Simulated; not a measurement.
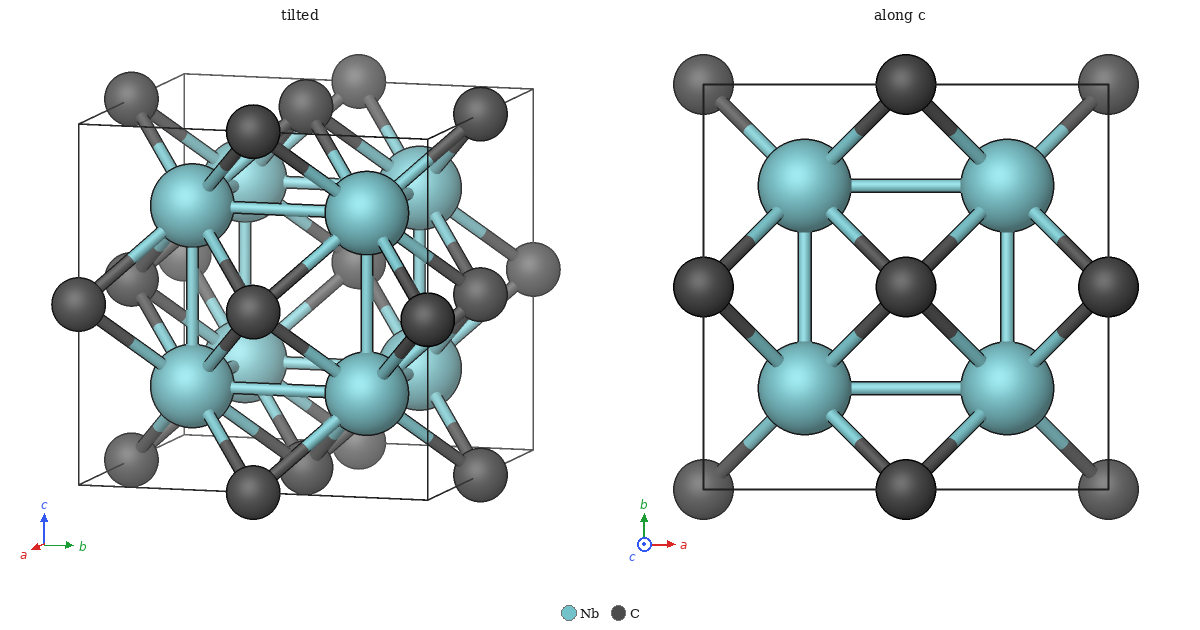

This ball-and-stick model is shown slightly off an axis and along the c axis. Lines trace the edges of the conventional unit cell. Cell: a = 5.55 Å, b = 5.55 Å, c = 5.55 Å, α = 90.00°, β = 90.00°, γ = 90.00°.

The starting point was a random cell made by a generator, so it need not be a real form of the compound. Earlier steps of the study may have refined or changed the cell and positions. A calculation with the program used it as input.

> Notes on the structure:

It has the composition Nb4C3. Its lattice is body-centred cubic, its space group Im-3m (No. 229). The cell has 14 atoms, namely 8 Nb, 6 C. Each Nb atom is coordinated by six Nb and six C (about 2.8 Å to Nb, 2.4 Å to C). The coordination shell of C holds eight Nb in a cubic arrangement at about 2.4 Å. The bonds build a three-dimensional framework.

Theory: DFT PBE, scalar-relativistic, plane waves, PAW. Numerical settings: wavefunction cutoff 420 eV, k-points about 0.16 Å⁻¹ apart, Gaussian smearing of 0.1 eV, no spin polarisation.

> Predict the gap.

No gap: in this calculation bands cross the Fermi level.

> How charged are the atoms, by the Bader scheme?

Nb +1.15 e; C -1.53 e.

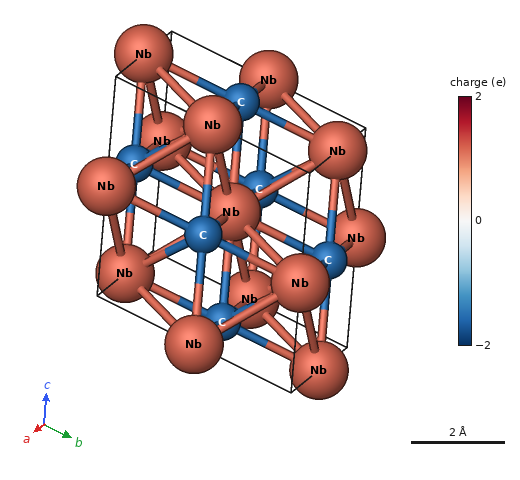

The atoms coloured by those charges. The run's cell of 7 atoms is drawn, so axes and origin can differ from the first picture.

> Do the forces and the stress vanish for this geometry?

Yes. All forces vanish to within 0.01 eV/Å. The pressure is 0.0 GPa, close to zero.

Cost: the PBE single point behind this (7 atoms in its input) took 84 s of wall time on one thread of AMD EPYC 7R43 (Zen 3), with a peak memory of 0.55 GiB. Launch command: `dft run input.yaml --threads 1 --pin off --max-ram 2560MiB --backend cpu --events-out ev --progress --plain --runs-dir out`. The host was shared, and the program was a development build.
